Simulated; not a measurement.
This input was run:

```
crystal:
  lattice:
    - [3.5601564651, 0.0, 0.0]
    - [0.0, 3.5601564651, 0.0]
    - [0.0, 0.0, 3.5601564651]
  atoms:
    - { symbol: Ho, position: [0.0, 0.0, 0.0], spin: 4.45 }
    - { symbol: As, position: [0.5, 0.5, 0.5] }
basis:
  ecutwfc: 420
  ecutrho_ratio: 4
kpoints:
  mp_grid: { grid: [8, 8, 8] }
  band_path:
    path:
      - [[0.0, 0.0, 0.0], [0.0, 0.5, 0.0], [0.5, 0.5, 0.0], [0.0, 0.0, 0.0], [0.5, 0.5, 0.5], [0.0, 0.5, 0.0]]
      - [[0.5, 0.5, 0.5], [0.5, 0.5, 0.0]]
    npoints: 14
hamiltonian:
  xc: pbe
  hubbard: { sites: [{ species: Ho, l: f, u_eff: 6.0 }] }
scf:
  occupations: { method: gaussian, width: 0.05 }
  lower_state_search: "off"
  n_extra_bands: 15
output:
  forces: true
  stress: true
  eigenvalues: true
  populations: true
  hubbard: { sites: [{ species: Ho, l: f }] }
  dos: { projected: true, de: 0.02, nscf_kmesh: { grid: [12, 12, 12] } }
  bader: true
  write_density: true
  write_potential: true
  elf: true
  volumetric_format: npy
magnetization:
  spin_polarized: true
checkpoint:
  read: start.run
  write: ck
  compress: false
  write_wavefunctions: false
  write_every: 100000
```

Command:
```bash
dft run input.yaml --threads 2 --pin off --max-ram 2662MiB --backend cpu --events-out ev --progress --plain --runs-dir out
```

Predict the main features of the band structure and density of states. The path is Γ–X–M–Γ–R–X|R–M.

A metal: 2 spin-up and 2 spin-down bands cross the Fermi level along this path. At Γ the nearest levels lie 0.41 eV below and 0.20 eV above the Fermi level. The density of states at the Fermi level isn't well fixed here: it changes fast, and within 0.3 eV it runs from 0.57 to 1.7 per eV and cell. By projected weight, the states within 0.3 eV of the Fermi level are Ho (60 %) and As (40 %).

The run may have settled in a state above the lowest, so this need not be the ground state. The structure was built from a prototype or by substitution, so it need not be a known phase. Spin-orbit coupling is left out, which matters for Ho.

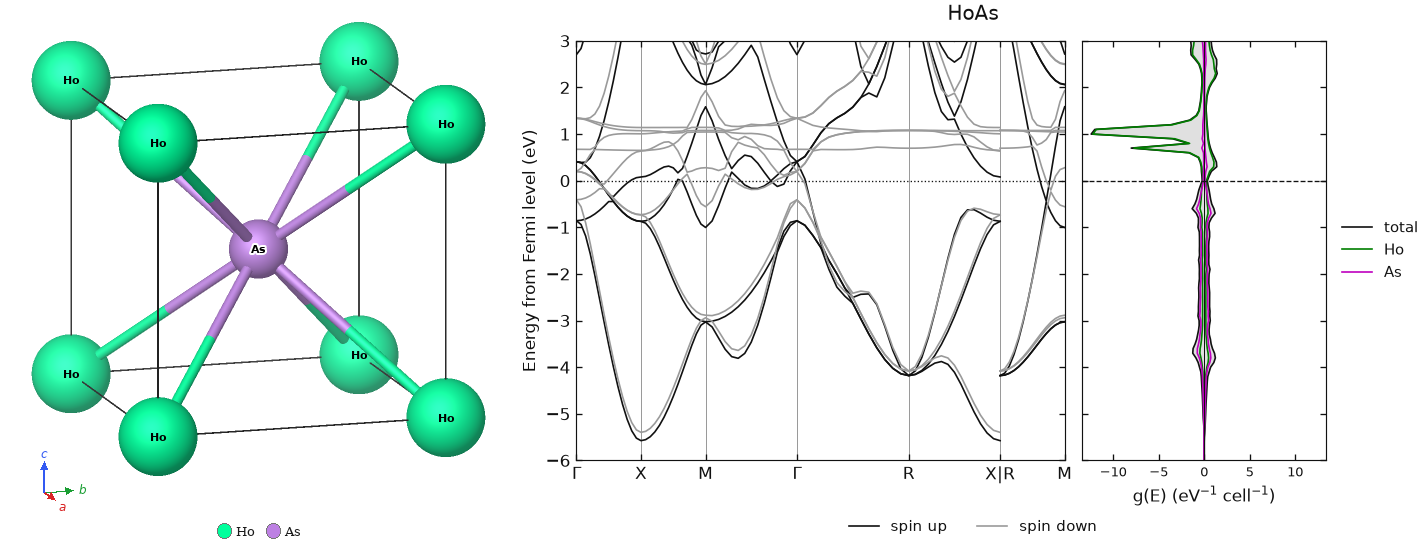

Band structure and density of states, beside the structure. Energies are counted from the Fermi level. The partial curves are projected on Löwdin-orthogonalised atomic shells. Spin-down states are drawn negative.

A run of the calculation behind this (2 atoms in its input, 2 SCF iterations) took 13 s on 2 threads of Arm Neoverse V2, with a peak memory of 0.52 GiB. The host was shared, and the program was a development build.
